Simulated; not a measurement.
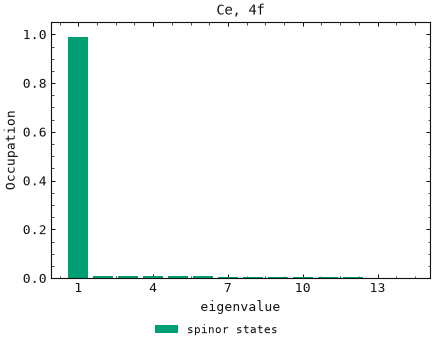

Write a caption with the findings.

Eigenvalues of the local occupation matrix of the f shell (Löwdin-orthogonalised atomic projectors). System: CeS, space group Fm-3m (No. 225), 4 atoms in the cell, rocksalt type. Level of theory: DFT LDA+U, non-collinear, scalar-relativistic, plane waves, PAW, Ueff = 8 eV on Ce atom 1 f; Ueff = 8 eV on Ce atom 3 f, 6×6×6 k mesh, 420 eV cutoff, Gaussian smearing of 0.05 eV.

Counting eigenvalues over 0.6 as filled, Ce has 1 filled f state (f¹); the eigenvalues sum to 1.1.

The run is magnetic, with a net spin moment of 0.5 μB a cell, so time reversal doesn't pair the spinor levels. The run may have settled in a state above the lowest, so this need not be the ground state. Start of the run: canted directions held. Such runs often end in metastable states, so this need not be the lowest one. Moments were held by a constraint, so this isn't a free state.

The run behind this (4 atoms in its input) needed 89 s of wall time on 4 threads of Arm Neoverse V1, with a peak memory of 1.3 GiB. The host was shared, so the time is rough. The program was a development build.
